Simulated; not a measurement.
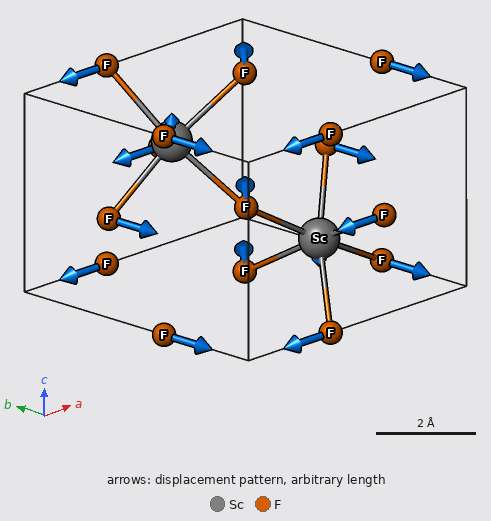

One vibrational mode of crystalline ScF3 (a generated structure) at the zone centre. Displacements are drawn as blue arrows; their common scale and sign are arbitrary. The picture is a ball-and-stick view of the cell of the calculation, seen from a free direction.

Method: DFT PBE, scalar-relativistic, plane waves, PAW.

Input
```yaml
crystal:
  lattice:
    - [5.2054482642, 0.0, 0.0]
    - [-2.6027241321, 4.5080504349, 0.0]
    - [0.0, 0.0, 4.8920304613]
  atoms:
    - { symbol: Sc, position: [0.3333333333, 0.6666666667, 0.75] }
    - { symbol: Sc, position: [0.6666666667, 0.3333333333, 0.25] }
    - { symbol: F, position: [0.0, 0.6231092903, 0.5] }
    - { symbol: F, position: [0.3768907097, 0.3768907097, 0.5] }
    - { symbol: F, position: [0.6231092903, 0.0, 0.5] }
    - { symbol: F, position: [0.0, 0.3768907097, 0.0] }
    - { symbol: F, position: [0.6231092903, 0.6231092903, 0.0] }
    - { symbol: F, position: [0.3768907097, 0.0, 0.0] }
basis:
  ecutwfc: 420
kpoints:
  mp_grid: { grid: [6, 6, 6] }
hamiltonian:
  xc: pbe
scf:
  occupations: { method: fixed }
output:
  eigenvalues: true
phonons:
  method: dfpt
  dielectric: true
  rigid_motions: translations
  eigenvectors: true
  qmesh: [2, 2, 2]
  temperatures: { t_max: 1000, t_step: 100 }
  qpath:
    path:
      - [[0.0, 0.0, 0.0], [0.5, 0.0, 0.0], [0.33333333, 0.33333333, 0.0], [0.0, 0.0, 0.0], [0.0, 0.0, 0.5], [0.5, 0.0, 0.5], [0.33333333, 0.33333333, 0.5], [0.0, 0.0, 0.5]]
      - [[0.5, 0.0, 0.5], [0.5, 0.0, 0.0]]
      - [[0.33333333, 0.33333333, 0.5], [0.33333333, 0.33333333, 0.0]]
    npoints: 8
```

Run as
```bash
dft run input.yaml --threads 1 --pin off --max-ram 2560MiB --backend cpu --events-out ev --progress --plain --runs-dir out
```

Frequencies are those without the non-analytic (LO–TO) term.

Give the symmetry, activity and frequency of this mode.

This is the B₁ mode at 142 cm⁻¹, optical level 2 of 13, counted from below (close levels taken together), silent by symmetry (neither infrared- nor Raman-active). Atoms of one kind move against one another, with no net shift of any sublattice; it mainly bends the F–Sc bonds; the kinetic energy is shared as F 90 %, Sc 10 %.

Time and hardware: the PBE phonon run behind this needed 25 min (wall time) on one thread of Arm Neoverse V1, with a peak memory of 1.9 GiB. The host was shared, so the time is rough. The program was a development build.
